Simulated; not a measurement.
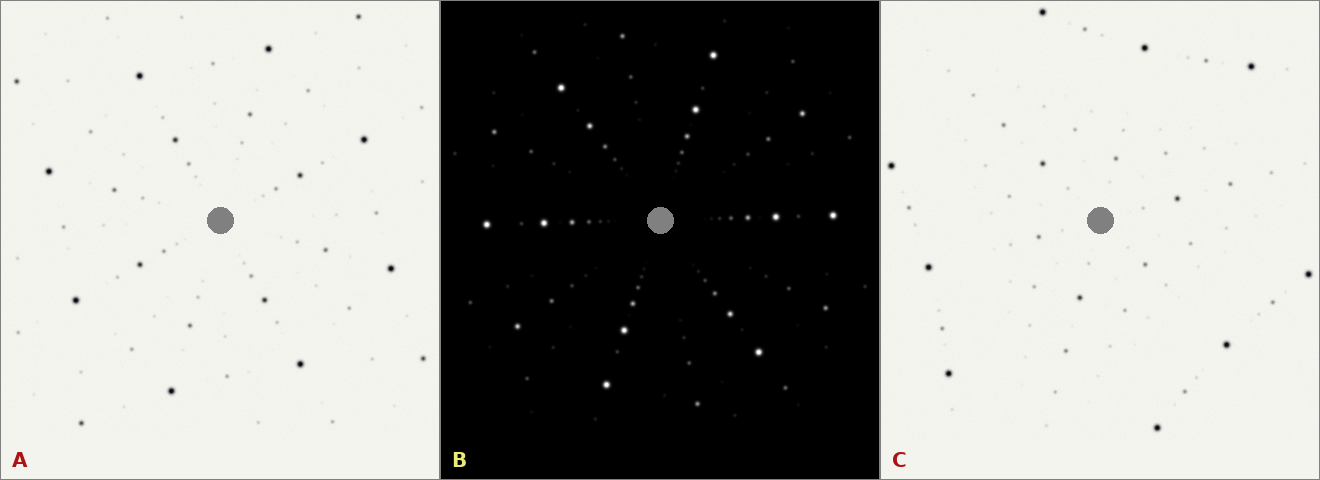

Simulated back-reflection Laue patterns (white X-rays, 0.45 to 2.2 Å, flat plate covering ±45° about the beam, kinematic intensities, seen from the source). Crystal: Mn, space group Im-3m (No. 229), a = 2.79 Å. Structure: coordinates from a relaxation with DFT, r2SCAN, plane waves (500 eV) with PAW, scalar-relativistic; the starting structure was generated, so it need not be a known form of this composition.

The directions [001], [110], [111] point towards the source, in some order. Which is which?

A: [001], symmetry 4mm (a fourfold axis with mirror lines). B: [110], symmetry 2mm (a twofold axis with two mirror lines). C: [111], symmetry 3m (a threefold axis with three mirror lines). The Laue class is m-3m.

The r2SCAN relaxation behind this took 78 s (wall time) on one thread of Intel Xeon Platinum 8259CL (Skylake/Cascade Lake). The host was shared with other jobs. The program was a development build.
